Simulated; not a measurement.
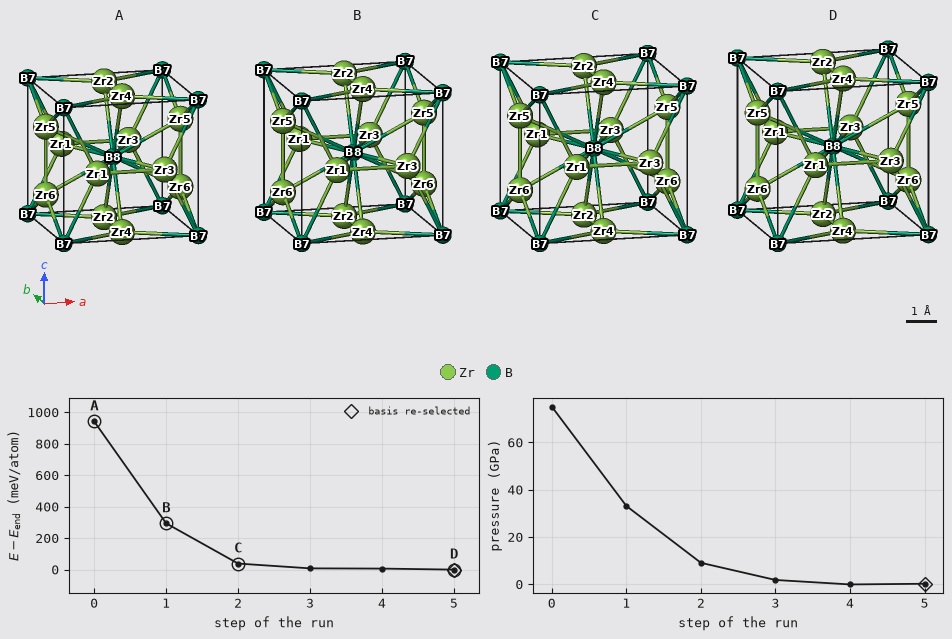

Frames of a relaxation of crystalline Zr₃B (a generated structure, set up in Pm-3n) (coarse preliminary run), marked on the history of the run. Style: ball-and-stick. Shown: the cell of the calculation, slightly off an axis.

Method: DFT PBE, scalar-relativistic, plane waves, PAW.

The input:
```yaml
crystal:
  lattice:
    - [4.70411278, 0.0, 0.0]
    - [0.0, 4.70411278, 0.0]
    - [0.0, 0.0, 4.70411278]
  atoms:
    - { symbol: Zr, position: [0.25, 0.0, 0.5] }
    - { symbol: Zr, position: [0.5, 0.75, 0.0] }
    - { symbol: Zr, position: [0.75, 0.0, 0.5] }
    - { symbol: Zr, position: [0.5, 0.25, 0.0] }
    - { symbol: Zr, position: [0.0, 0.5, 0.75] }
    - { symbol: Zr, position: [0.0, 0.5, 0.25] }
    - { symbol: B, position: [0.0, 0.0, 0.0] }
    - { symbol: B, position: [0.5, 0.5, 0.5] }
basis:
  ecutwfc: 420
kpoints:
  mp_grid: { grid: [4, 4, 4] }
hamiltonian:
  xc: pbe
scf:
  occupations: { method: gaussian, width: 0.1 }
  lower_state_search: "off"
output:
  forces: true
  stress: true
  eigenvalues: true
relax:
  adjacent_minimum: "off"
  f_tol: 0.04
  max_steps: 70
  cell: { stress_tol: 0.4 }
```

Launched with:
```bash
dft run input.yaml --threads 1 --pin off --max-ram 2560MiB --backend cpu --events-out ev --progress --plain --runs-dir out
```

Q: Describe the path.

A: Over 4 accepted moves (5 points after the start) the energy falls by 942 meV per atom. All forces vanish by symmetry, so only the cell relaxes. The pressure goes from 75.17 to 0.24 GPa. At 1 point the geometry stayed and the basis and grid were re-selected for the new cell (energy shift of 6.6 meV per atom at most each time). The atoms keep their places relative to the cell (all moves are under 0.005 Å). The drawn cell changes as follows: a = b = c 4.704 → 5.269 Å (+12.0 %); the volume changes by +40.5 %. Among the contacts that change: Zr1–Zr2 2.881 → 3.227 Å, Zr1–B7 2.630 → 2.945 Å, Zr1–Zr3 2.352 → 2.634 Å. The space group stays Pm-3n (No. 223). Energy changes below include the shifts from bases selected anew. From step 0 to 1: volume +15.3 %, energy −648 meV per atom. From step 1 to 2: volume +13.7 %, energy −256 meV per atom. From step 2 to 5: volume +7.1 %, energy −38.6 meV per atom.

| step | E − E(0), meV/atom | pressure, GPa | volume, Å³/atom | note |
| --- | --- | --- | --- | --- |
| 0 | 0.00 | 75.17 | 13.012 |  |
| 1 | -647.83 | 33.15 | 15.009 |  |
| 2 | -903.56 | 9.10 | 17.068 |  |
| 3 | -934.13 | 1.84 | 18.002 |  |
| 4 | -935.56 | -0.05 | 18.284 |  |
| 5 | -942.14 | 0.24 | 18.284 | same geometry, new basis |

Cost: the PBE cell relaxation behind this (8 atoms in its input) needed 18 s of wall time on one thread of Intel Xeon Platinum 8488C (Sapphire Rapids), with a peak memory of 0.44 GiB. The host was shared, so the time is rough. The program was a development build.
